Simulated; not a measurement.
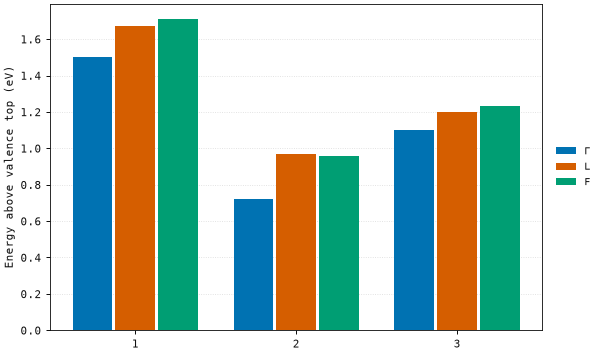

Lowest conduction level at each named k point, counted from the valence-band top at Z, by several methods on one cell of SnS₂, space group Cm, 3 atoms in the primitive cell, relaxed with r2SCAN+rVV10, then under −5.36 % uniaxial x strain; a = 6.40 Å, b = 6.40 Å, c = 6.42 Å, α = 31.99°, β = 31.99°, γ = 30.71°. All runs are without spin-orbit coupling and carry no moments. Points keep the names that they have in the unstrained cell. The names follow the standardised cell of this lattice; in reduced coordinates of the cell that was run, L is (0, 0, −0.5), F is (−0.5, 0, −0.5) and Z is (−0.5, −0.5, −0.5). The cell is at 8 GPa in PBE. The smallest gap lies off these points.

### Which column is which method? They are HSE06, r2SCAN and PBE.

1 is HSE06; 2 is PBE; 3 is r2SCAN.

```csv
method,program,Γ (eV),L (eV),F (eV)
PBE,unnamed code,0.72,0.97,0.96
r2SCAN,unnamed code,1.10,1.20,1.23
HSE06,unnamed code,1.50,1.67,1.71
```

### Does HSE06 shift these levels rigidly from PBE?

The shifts are +0.78 eV at Γ, +0.70 eV at L and +0.75 eV at F, and at points that aren't plotted +0.84 eV (Z): over the named points that both runs hold, a spread of 0.14 eV on a mean of 0.77 eV, so one shift describes them only roughly.

Settings. PBE: built-in PAW set, 8×8×8 k mesh, 420 eV cutoff, Fermi-Dirac smearing of 0.02 eV. r2SCAN: built-in PAW set, 8×8×8 k mesh, 500 eV cutoff, fixed occupations. HSE06: built-in PAW set, 6×6×6 k mesh, 420 eV cutoff, fixed occupations.

Spin-orbit coupling is left out, which matters for Sn. The cell was built by a generator and needn't be a form met in nature. LDA, GGA and most meta-GGA functionals understate gaps. r2SCAN and HSE06: the PAW data sets were made with another functional. HSE06: the k mesh is thin for exact exchange. Over all k points computed the smallest gap is 0.35 eV in PBE, 0.59 eV in r2SCAN and 1.03 eV in HSE06, from the valence top at Z to the conduction bottom at a point off the named ones. The names follow the standardised cell of this lattice; in reduced coordinates of the cell that was run, Z is (−0.5, −0.5, −0.5).

Wall time of the runs with 3 atoms in the input: PBE single point, 6.5 s; r2SCAN single point, 14 s; HSE06 single point, 2.2 min. They ran on 4 threads (processor not recorded). This isn't a like-for-like benchmark. The program was a development build.
